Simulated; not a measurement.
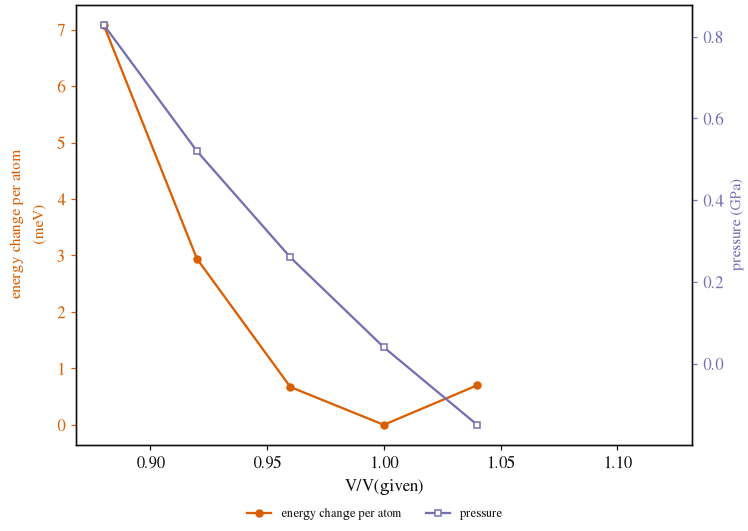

The figure shows the energy change per atom and pressure against V/V(given) for Li, space group Fd-3m (No. 227).

The given structure:
```
CELL_PARAMETERS angstrom
0.00000 3.00922 3.00922
3.00922 0.00000 3.00922
3.00922 3.00922 0.00000
ATOMIC_POSITIONS crystal
Li 0.12500 0.12500 0.12500
Li 0.87500 0.87500 0.87500
```

Calculation: plane-wave DFT, scalar-relativistic PAW made under PBE with cores redone for the functional, no dispersion; the given relaxed cell is scaled uniformly, energy at zero smearing counts from the unscaled cell, pressure at the given Fermi-Dirac smearing is positive in compression. Level: revPBE, no spin polarisation.

| setting | value |
| --- | --- |
| wave cutoff | 420 eV |
| smearing width | 0.1 eV |
| k mesh | 10×10×10 |

V(given) is 27.25 Å³/atom.

The points at V/V(given) 1.08 and 1.12 are left out of the plot. What values does the calculation give there?

```tsv
V/V(given)	energy change per atom (meV)	pressure (GPa)
1.08	2.56	-0.31
1.12	5.44	-0.45
```

Cost: 7 timed runs behind this (revPBE equation of state; inputs of 2 atoms) took 0.79 to 1.3 s of wall time each (median 0.93 s), on 2 threads of AMD EPYC 7R43 (Zen 3). The hosts were shared, and the program was a development build.
